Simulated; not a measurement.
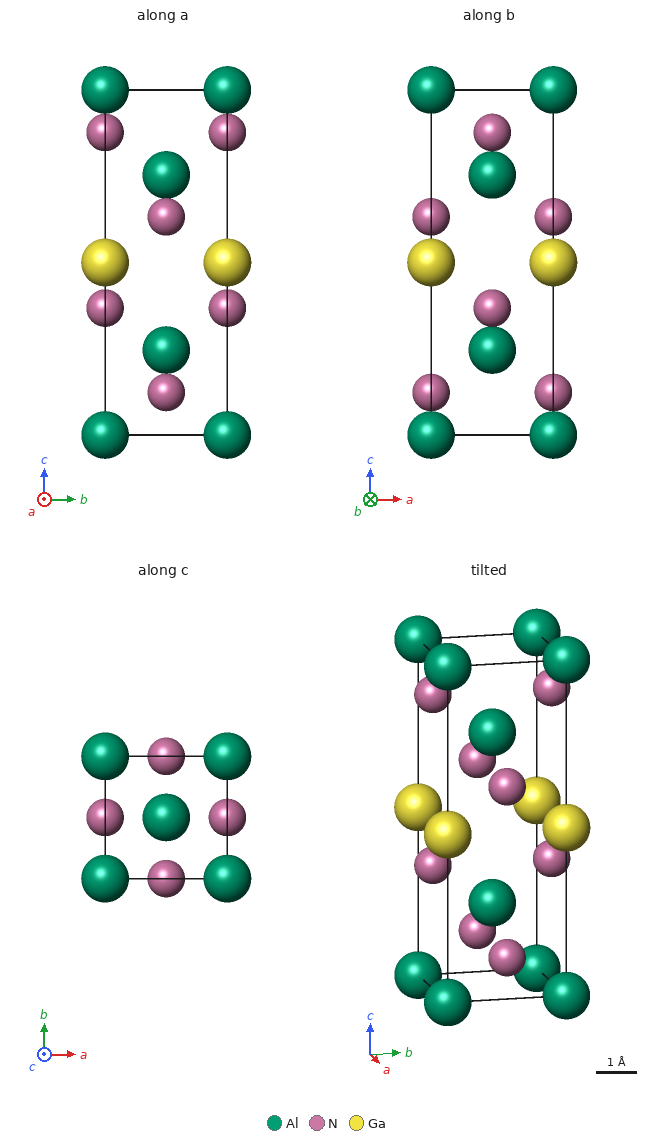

We look at a spheres-only model of the crystal along the a axis, along the b axis, along the c axis and slightly off an axis. The parallelepiped is the conventional unit cell.

Lattice parameters: a = 3.1149 Å, b = 3.1149 Å, c = 8.7889 Å, α = 90.000°, β = 90.000°, γ = 90.000°.

**Give the structure in the form of a CIF in P1 with every atom of the cell, with free fractional coordinates to two decimals.**

```cif
data_structure
_symmetry_space_group_name_H-M 'P 1'
_symmetry_Int_Tables_number 1
_cell_length_a 3.1149
_cell_length_b 3.1149
_cell_length_c 8.7889
_cell_angle_alpha 90.000
_cell_angle_beta 90.000
_cell_angle_gamma 90.000
_cell_volume 85.27
loop_
_atom_site_label
_atom_site_type_symbol
_atom_site_fract_x
_atom_site_fract_y
_atom_site_fract_z
_atom_site_occupancy
Al1 Al 0.50 0.50 0.75 1
N1 N 0.50 0.00 0.88 1
Al2 Al 0.00 0.00 0.00 1
N2 N 0.00 0.50 0.12 1
Al3 Al 0.50 0.50 0.25 1
N3 N 0.50 0.00 0.37 1
Ga1 Ga 0.00 0.00 0.50 1
N4 N 0.00 0.50 0.63 1
```

Source of the structure: a structure type filled with these elements by a generator (whether the compound takes this form wasn't checked). Earlier steps of the study, as a rule a relaxation of our own, may have changed the cell and positions, so they can lie some per cent off the listed ones. The program was used for an electronic-structure calculation on it.

At this level of theory the run's own cell isn't at rest (compressed, at 5 GPa), so its distances can differ from those at equilibrium, the more so the softer the solid.

Cost: the run behind this (8 atoms in its input) took 24 s of wall time on 4 threads of Arm Neoverse V1, with a peak memory of 0.93 GiB. Command: `dft run input.yaml --threads 4 --pin off --max-ram 6451MiB --backend cpu --events-out ev --progress --plain --runs-dir out`. The host was shared with other jobs. The program was a development build.
